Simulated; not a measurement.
## Band-structure calculation, with input and output: ZnSnN2 (part 1 of 2)

ZnSnN2 (R-3m, 4 atoms in the cell), computed with DFT, HSE06, plane waves, PAW, no spin polarisation (unnamed code).

The structure was built on a prototype by a generator; it need not be a known phase. The geometry comes from this level: r2SCAN. Figures and captions count atoms from 1; the log counts them from 0 in places.

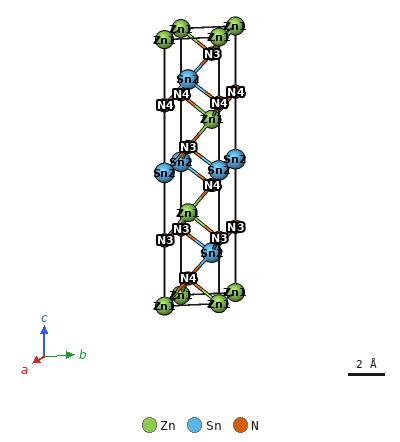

Figure 1. The input geometry (ball-and-stick view of the cell 3 times as large as that of the calculation, set on its symmetry axes, seen slightly off an axis; atoms are numbered from 1 in the order of the input). Near neighbours in the crystal (not all of them lie inside the picture): Zn has 6 N at 2.27 Å; Sn has 6 N at 2.21 Å; N has 3 Sn at 2.21 Å and 3 Zn at 2.27 Å.

The input
```yaml
crystal:
  lattice:
    - [1.5836871949, 0.9143422282, 5.1498172099]
    - [-1.5836871949, 0.9143422282, 5.1498172099]
    - [0.0, -1.8286844567, 5.1498172098]
  atoms:
    - { symbol: Zn, position: [1.0, 0.0, 0.0] }
    - { symbol: Sn, position: [0.5, 0.5, 0.5] }
    - { symbol: "N", position: [0.2464698245, 0.2464698245, 0.2464698245] }
    - { symbol: "N", position: [0.7535301755, 0.7535301755, 0.7535301755] }
kpoints:
  mp_grid: { grid: [6, 6, 6] }
  band_path:
    path:
      - [0.0, 0.0, 0.0]
      - [0.5, 0.5, 0.5]
      - [0.812317691, 0.187682309, 0.5]
      - [0.5, -0.187682309, 0.187682309]
      - [0.5, 0.0, 0.0]
      - [0.3438411545, -0.3438411545, 0.0]
      - [0.6561588455, 0.0, 0.3438411545]
      - [0.5, 0.0, 0.5]
      - [-0.005208, 0.195312, -0.200521]
    npoints: 1
hamiltonian:
  xc: hse06
scf:
  occupations: { method: fixed }
  n_extra_bands: 5
output:
  forces: true
  stress: true
  eigenvalues: true
  write_density: true
  write_potential: true
  elf: true
  volumetric_format: npy
```

Machine: 2 threads of Arm Neoverse V2, 24 GiB of memory available, shared host.

Run as:
```bash
dft run input.yaml --threads 2 --pin off --max-ram 2211MiB --backend cpu --events-out ev --progress --plain --runs-dir out
```

The program's output
```
Warning: output.stress: scf.convergence.dr2_threshold = 1e-7 eV (the SCF's general default) is looser than the 4e-10 eV advised for a printed stress (1e-10 eV for each atom of the cell: 4). What an SCF threshold leaves in a stress goes as its square root, and in the free energy as the threshold itself, and one threshold admits the most on a small cell: of the crystals measured, under no hybrid functional and no lock of the moments, on runs that ended without the residual-converged pass, on stresses that held no estimate of that error, the worst erred by over 100 MPa in a component at 1e-7 eV an atom and by under 5 at 1e-10. Set scf.convergence.dr2_threshold to 4e-10 eV or tighter. The threshold is an SCF's pass mark: one that does not reach it within its budget of iterations ends unconverged, or closes short of it on a stop that the run arms, and scf.convergence.dr2_threshold's page says what that costs each kind of run
Warning: output.stress: scf.exx.energy_threshold = 1e-6 eV is looser than the 4e-8 eV advised for a stress under a hybrid functional (1e-8 eV for each atom of the cell: 4). Every SCF of the exchange loop can meet its threshold on dr2 while the loop round them stops early: no threshold on dr2 bounds what that leaves in the stress. Set scf.exx.energy_threshold to 4e-8 eV or tighter. The threshold is the loop's pass mark: a loop that does not reach it within its budget of cycles ends unconverged, and scf.exx.energy_threshold's page has the law
basis.fft_grid_basis auto: the FFT boxes are laid along the combinations [[1, -1, 0], [0, 1, 0], [0, -1, 1]] of the cell's own vectors, 3.167, 5.465 and 3.167 Å long. The dense box has 24×40×24 points. Along the cell's own vectors, as sized, it would have 40×40×40, 2.78 times as many. Of the 12 symmetry operations that the crystal satisfies within crystal.symmetry.tolerance (time reversal apart; of a slab, those that keep its plane) the dense box along the cell's own vectors carries 12, and the one as laid loses 8 of those. basis.fft_grid_basis: typed keeps the cell's own vectors: state it where this run's energies or levels are differenced outside the engine with another run's, or held beside a run that keeps those vectors. Those combinations have planes normal to reciprocal vector 3, as the cell's own vectors have. Each planar average written beside output.write_density, output.write_potential has a row for each plane of the box: 24. The volumetric files lie along those combinations, not along the cell's own vectors: a cube or XSF file states them, and fields.json those of NumPy files.
scf.n_extra_bands = 5 over 18 filled bands (N_el = 36.0): the run solves 23 bands
Engine: dft, aarch64-unknown-linux-gnu
Pseudopotentials: kind: paw
Pseudopotential: Zn, paw, valence charge 12, recommended cutoff 420 eV (normal), Zn.paw
Pseudopotential: Sn, paw, valence charge 14, recommended cutoff 420 eV (normal), Sn.paw
Pseudopotential: N, paw, valence charge 5, recommended cutoff 420 eV (normal), N.paw
Functional definition: HSE06
  parameter a = 0.25
  parameter omega = 0.11/bohr
  exchange = pbe_x - a*pbe_x_sr(omega) + a*exact_x_sr(omega)
  correlation = pbe_c
davidson cushion auto → on  (no smearing: the cushion is to keep the highest requested band from converging to the state above it; pin scf.eigensolver.cushion to override)
Crystal: 4 atoms, lattice volume = 44.743 Å³
Basis set: ecut = 420 eV, 857 PW (Γ), FFT grids on a1−a2, a2, −a2+a3, exchange–correlation on 48×80×48 points (8 copies of the dense FFT grid, shifted against one another)
Bands: 23, of which v1, the nominal top of the filled ones, is band 18 counted from 1 (17 counted from 0)
Symmetry: 12 space group operations
Space group: R-3m (ITA 166), of the structure as read, at distance tolerance 3.6e-5 Å
k-points: 32 of 216
Non-local potential: Zn, projectors of the file, l = 0: 2, l = 1: 2, l = 2: 3, l = 3: 1
Non-local potential: Sn, projectors of the file, l = 0: 2, l = 1: 2, l = 2: 2, l = 3: 2
Non-local potential: N, projectors of the file, l = 0: 2, l = 1: 2, l = 2: 1
PAW form: soft (Blöchl's): semilocal exchange-correlation on the pseudo side does not see the compensation charge
PAW frozen core: Zn, regenerated for the run's functional, and the local potential with it (the file was generated under x = pbe(κ = 0.804, μ = 0.2195149727645171), c = pbe(β = 0.06672455060314922))
PAW frozen core: Sn, regenerated for the run's functional, and the local potential with it (the file was generated under x = pbe(κ = 0.804, μ = 0.2195149727645171), c = pbe(β = 0.06672455060314922))
PAW frozen core: N, regenerated for the run's functional, and the local potential with it (the file was generated under x = pbe(κ = 0.804, μ = 0.2195149727645171), c = pbe(β = 0.06672455060314922))
PAW one-centre angular grid: Zn, 590 points (default); XC on 64 Gauss nodes
PAW one-centre angular grid: Sn, 590 points (default); XC on 64 Gauss nodes
PAW one-centre angular grid: N, 110 points (default); XC on 64 Gauss nodes
Initial density: superposition of atomic densities (neutral atoms: chi_scale 0, normalization atom), corrected by the library's trained network
Initial wavefunctions: pseudopotential atomic-orbital guess
Functional: x = pbe(κ = 0.804, μ = 0.2195149727645171), c = pbe(β = 0.06672455060314922), warm-up for x = pbe(κ = 0.804, μ = 0.2195149727645171) + 0.25 (exact − pbe) at short range (hse, ω = 0.20786987370883472 Å⁻¹), c = pbe(β = 0.06672455060314922); HSE06 as pw.x's `hse` composes it (authors' and Libxc's form: `xc: wpbeh`)
SCF iter   1: F=—  HF=-10109.858060 eV  |F-HF|=—  |Δ(HF+E_count)|=         —  Δρ=2.86e-3  dr2=1.58e-3  ethr=1.77e-3  ⟨swp⟩=7.9  Hψ=3450  notcnv=0
preconditioner: auto → none  [insulator: Δε(μ)=0.811 eV  Ē_g=16.529 eV  n_scr=16 (ndim 8)  ℏωp=33.3 eV  f_vac=0.000]
SCF iter   2: F=—  HF=-10109.859521 eV  |F-HF|=—  |Δ(HF+E_count)|=   1.46e-3  Δρ=1.04e-3  dr2=3.64e-4  ethr=4.39e-6  ⟨swp⟩=5.0  Hψ=2978  notcnv=0
SCF iter   3: F=-10109.859449 eV  HF=-10109.859423 eV  |F-HF|=2.62e-5  |Δ(HF+E_count)|=   9.82e-5  Δρ=5.76e-4  dr2=6.10e-5  ethr=1.01e-6  ⟨swp⟩=4.0  Hψ=2191  notcnv=0
SCF 1 stopped early in 3 iterations: F = -10109.859449 eV  dr2 = 6.10e-5
  greatest PAW one-centre occupation: 0.995 electrons in one spin orbital (limit 2), on the Sn atom at site 1 (counted from 0), in its partial waves of l = 2
Initial density: handed on by an earlier stage of this run
Initial wavefunctions: those handed on with the density
Functional: x = pbe(κ = 0.804, μ = 0.2195149727645171) + 0.25 (exact − pbe) at short range (hse, ω = 0.20786987370883472 Å⁻¹), c = pbe(β = 0.06672455060314922); HSE06 as pw.x's `hse` composes it (authors' and Libxc's form: `xc: wpbeh`)
Exchange kernel: α = 0.2500, screened, ω = 0.2079 Å⁻¹, Wigner–Seitz truncation, v(0) = 1044.3699 eV·Å³, q-mesh 6×6×6, nearest image of the exchange supercell L = 19.00 Å, pair-density grid 20×36×20, without the augmentation charges, whose exchange is taken in its separable form by FFT convolution over the k-point mesh (the finest that the files' search goes to), smooth part of the exact exchange by density-matrix convolution
Frozen-core exchange: fock
SCF iter   1: F=—  HF=-10113.871666 eV  |F-HF|=—  |Δ(HF+E_count)|=         —  Δρ=2.13e-2  dr2=1.00e-1  ethr=1.69e-6  ⟨swp⟩=7.8  Hψ=4088  notcnv=0
preconditioner: auto → none  [insulator: Δε(μ)=1.881 eV  Ē_g=19.237 eV  n_scr=16 (ndim 8)  ℏωp=33.3 eV  f_vac=0.000]
SCF iter   2: F=—  HF=-10113.843078 eV  |F-HF|=—  |Δ(HF+E_count)|=   2.86e-2  Δρ=4.61e-3  dr2=1.11e-2  ethr=1.69e-6  ⟨swp⟩=5.0  Hψ=3084  notcnv=0
SCF iter   3: F=—  HF=-10113.857642 eV  |F-HF|=—  |Δ(HF+E_count)|=   1.46e-2  Δρ=5.56e-3  dr2=6.37e-3  ethr=1.69e-6  ⟨swp⟩=4.6  Hψ=2967  notcnv=0
SCF iter   4: F=—  HF=-10113.856590 eV  |F-HF|=—  |Δ(HF+E_count)|=   1.05e-3  Δρ=2.19e-3  dr2=9.07e-4  ethr=1.69e-6  ⟨swp⟩=3.8  Hψ=2114  notcnv=0
SCF iter   5: F=—  HF=-10113.857423 eV  |F-HF|=—  |Δ(HF+E_count)|=   8.34e-4  Δρ=8.73e-4  dr2=2.33e-4  ethr=1.69e-6  ⟨swp⟩=3.5  Hψ=1795  notcnv=0  defer=3
SCF iter   6: F=—  HF=-10113.857328 eV  |F-HF|=—  |Δ(HF+E_count)|=   9.51e-5  Δρ=2.05e-4  dr2=3.10e-5  ethr=6.28e-7  ⟨swp⟩=3.7  Hψ=2171  notcnv=0
iter 7 solved again at ethr=8.93e-10 eV; its pass at ethr=6.74e-8 eV (dr2=3.22e-7 eV) is discarded
SCF iter   7: F=-10113.857321 eV  HF=-10113.857321 eV  |F-HF|=8.06e-8  |Δ(HF+E_count)|=   7.66e-6  Δρ=3.94e-5  dr2=1.49e-6  ethr=8.93e-10  ⟨swp⟩=4.0  Hψ=4036  notcnv=0
SCF 2 stopped early in 7 iterations: F = -10113.857321 eV  dr2 = 1.49e-6
  Residual-converged pass: ⟨swp⟩=3.0  Hψ=1913  notcnv=0  max |occ|·‖R‖ = 6.5e-6 eV (tolerance 6.7e-6 eV)  dr2=1.49e-6  dr2_onsite=1.65e-7  max |Δocc| = 0.0e0
hybrid outer 1: dexx = +2.196e-2 eV, tail = 8.66e-5 eV
Exchange kernel: α = 0.2500, screened, ω = 0.2079 Å⁻¹, Wigner–Seitz truncation, v(0) = 1044.3699 eV·Å³, q-mesh 6×6×6, nearest image of the exchange supercell L = 19.00 Å, pair-density grid 20×36×20, without the augmentation charges, whose exchange is taken in its separable form by FFT convolution over the k-point mesh (the finest that the files' search goes to), smooth part of the exact exchange by density-matrix convolution
Frozen-core exchange: fock
SCF iter   1: F=—  HF=-10113.856340 eV  |F-HF|=—  |Δ(HF+E_count)|=         —  Δρ=1.06e-4  dr2=2.83e-6  ethr=1.20e-6  ⟨swp⟩=3.6  Hψ=1756  notcnv=0
preconditioner: auto → none  [insulator: Δε(μ)=1.954 eV  Ē_g=19.132 eV  n_scr=16 (ndim 8)  ℏωp=33.3 eV  f_vac=0.000]
SCF iter   2: F=—  HF=-10113.856341 eV  |F-HF|=—  |Δ(HF+E_count)|=   8.42e-7  Δρ=2.22e-5  dr2=3.34e-7  ethr=7.02e-9  ⟨swp⟩=4.2  Hψ=2806  notcnv=0
SCF iter   3: F=—  HF=-10113.856342 eV  |F-HF|=—  |Δ(HF+E_count)|=   1.45e-6  Δρ=1.72e-5  dr2=8.99e-8  ethr=2.41e-10  ⟨swp⟩=5.1  Hψ=2790  notcnv=0  defer=4
SCF iter   4: F=—  HF=-10113.856342 eV  |F-HF|=—  |Δ(HF+E_count)|=   1.38e-8  Δρ=3.77e-6  dr2=7.72e-9  ethr=2.06e-10  ⟨swp⟩=3.0  Hψ=1747  notcnv=0
SCF iter   5: F=—  HF=-10113.856342 eV  |F-HF|=—  |Δ(HF+E_count)|=   3.58e-8  Δρ=4.73e-6  dr2=7.34e-9  ethr=9.25e-12  ⟨swp⟩=5.3  Hψ=2611  notcnv=0  defer=18
SCF iter   6: F=-10113.856342 eV  HF=-10113.856342 eV  |F-HF|=8.00e-11  |Δ(HF+E_count)|=   3.16e-9  Δρ=5.12e-7  dr2=1.37e-10  ethr=9.25e-12  ⟨swp⟩=4.0  Hψ=2270  notcnv=0
SCF 3 converged in 6 iterations: F = -10113.856342 eV  dr2 = 1.37e-10
  Residual-converged pass: ⟨swp⟩=3.0  Hψ=1722  notcnv=0  max |occ|·‖R‖ = 5.9e-7 eV (tolerance 6.3e-7 eV)  dr2=1.37e-10  dr2_onsite=9.76e-11  max |Δocc| = 0.0e0
hybrid outer 2: dexx = +1.392e-6 eV, tail = 2.72e-8 eV, Δε = 3.98e-3 eV (about 9.58e-5 eV left of the loop's levels), ΔF = 6.50e-3 eV/Å (tail 1.20e-3)
Exchange kernel: α = 0.2500, screened, ω = 0.2079 Å⁻¹, Wigner–Seitz truncation, v(0) = 1044.3699 eV·Å³, q-mesh 6×6×6, nearest image of the exchange supercell L = 19.00 Å, pair-density grid 20×36×20, without the augmentation charges, whose exchange is taken in its separable form by FFT convolution over the k-point mesh (the finest that the files' search goes to), smooth part of the exact exchange by density-matrix convolution
Frozen-core exchange: fock
SCF iter   1: F=—  HF=-10113.856342 eV  |F-HF|=—  |Δ(HF+E_count)|=         —  Δρ=3.21e-6  dr2=2.14e-9  ethr=3.78e-10  ⟨swp⟩=4.8  Hψ=1896  notcnv=0
preconditioner: auto → none  [insulator: Δε(μ)=1.954 eV  Ē_g=19.133 eV  n_scr=16 (ndim 8)  ℏωp=33.3 eV  f_vac=0.000]
SCF iter   2: F=-10113.856342 eV  HF=-10113.856342 eV  |F-HF|=1.27e-11  |Δ(HF+E_count)|=  5.73e-10  Δρ=3.08e-7  dr2=1.04e-10  ethr=5.60e-12  ⟨swp⟩=4.0  Hψ=2443  notcnv=0
SCF 4 converged in 2 iterations: F = -10113.856342 eV  dr2 = 1.04e-10
  Residual-converged pass: ⟨swp⟩=2.9  Hψ=1525  notcnv=0  max |occ|·‖R‖ = 8.6e-7 eV (tolerance 8.6e-7 eV)  dr2=1.04e-10  dr2_onsite=2.66e-11  max |Δocc| = 0.0e0
```

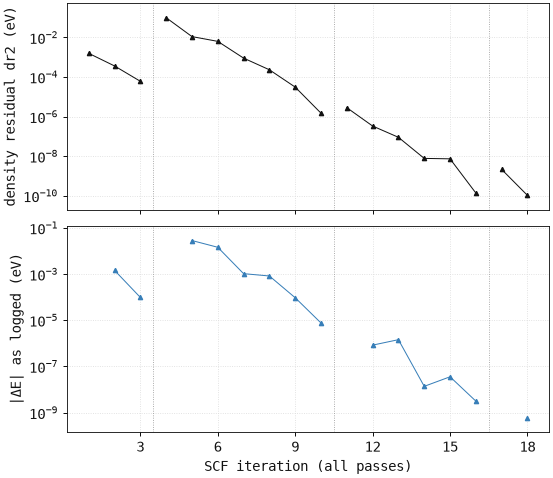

Figure 2. Convergence of the self-consistent field: density residual dr2 and size of the energy change against the SCF iteration. The run starts with a semilocal functional; after that each stretch between dotted lines is one SCF of the hybrid functional between two exact rebuilds of the exchange operator by the outer loop. Early passes are stopped at a loose threshold. The passes take 3, 7, 6 and 2 iterations.

```
hybrid outer 3: dexx = +5.313e-10 eV, tail = 2.74e-10 eV, Δε = 9.12e-5 eV (about 1.23e-5 eV left of the loop's levels), ΔF = 5.48e-5 eV/Å (tail 7.28e-5)
the search or the solves at the SCF's close seem to have found levels that the self-consistency loop had missed (the run counts 1). By its estimate they hold under 1e-12 electrons; where the run keeps them, the occupations were computed again with them
NSCF: frozen V_eff on 9 k-points
hybrid SCF converged: 3 outer / 15 inner (+3 warm-up), last move |dexx| = 5.31e-10 eV, tail = 2.74e-10 eV
Stability not checked: this state was not tested for a lower state beside it, because the functional holds exact exchange (a hybrid, or Hartree-Fock), whose exchange loop this test does not read (fock_operator; see scf.lower_state_search)
Free energy (F): -10113.856342 eV
Frozen-core exchange: fock
Harris-Foulkes:  -10113.856342 eV  (|F-HF|=1.27e-11)
Internal energy: -10113.856342 eV  (E = F + TS)
E sigma→0 (E₀):  -10113.856342 eV
Fermi energy:    12.091756 eV
```

The HSE06 single point behind this (4 atoms in its input) took 2.2 min of wall time on 2 threads of Arm Neoverse V2. The machine was shared, so the time is rough. The unnamed code was a development build.
